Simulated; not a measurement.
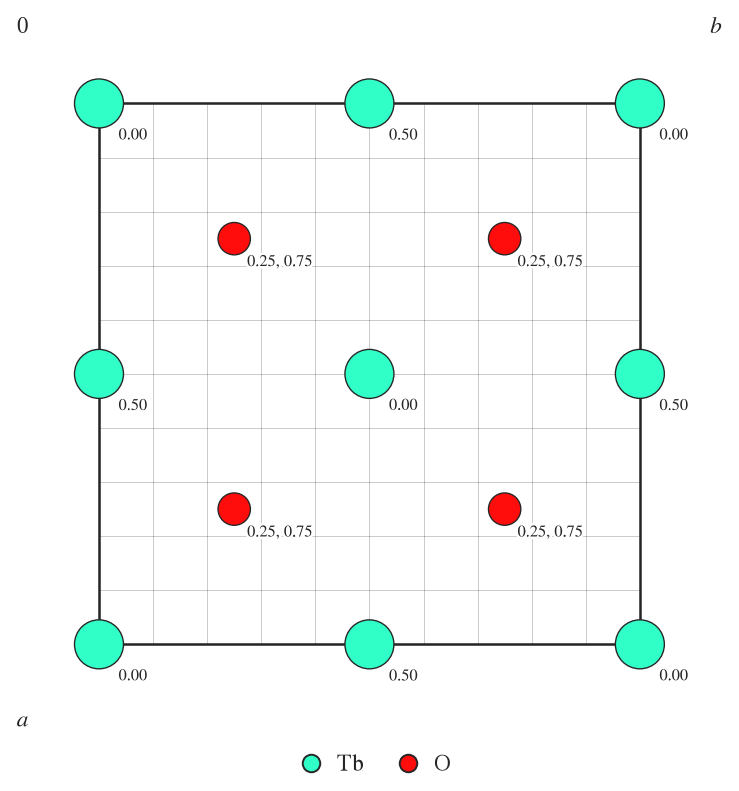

Plan of a unit cell projected along c (a down the page, b across); the numbers are heights as fractions of c, and atoms on the cell's edges are repeated. The grid marks tenths of a and b. Source: a model structure set up as the input of an electronic-structure calculation (not necessarily at equilibrium). All values are computed from the atomic coordinates in the standard setting (tolerance 0.002 Å).

a = 5.077 Å, b = 5.077 Å, c = 5.077 Å, α = 90.00°, β = 90.00°, γ = 90.00°.

Q: What does the cell contain?

A: 4 Tb, 8 O: TbO2, Z = 4.

Q: Which space group?

A: Fm-3m, No. 225, face-centred cubic.

Q: Give the independent sites, coordinates to two places.

A:
```
atom  site  symmetry     x     y     z
  Tb    4a      m-3m  0.00  0.00  0.00
   O    8c      -43m  0.25  0.75  0.75
```

Timing: the run behind this (3 atoms in its input) was stopped at its time limit after 39 min of wall time on 2 threads of Intel Xeon 6975P-C (Granite Rapids). The host was shared, so the time is rough. The program was a development build.
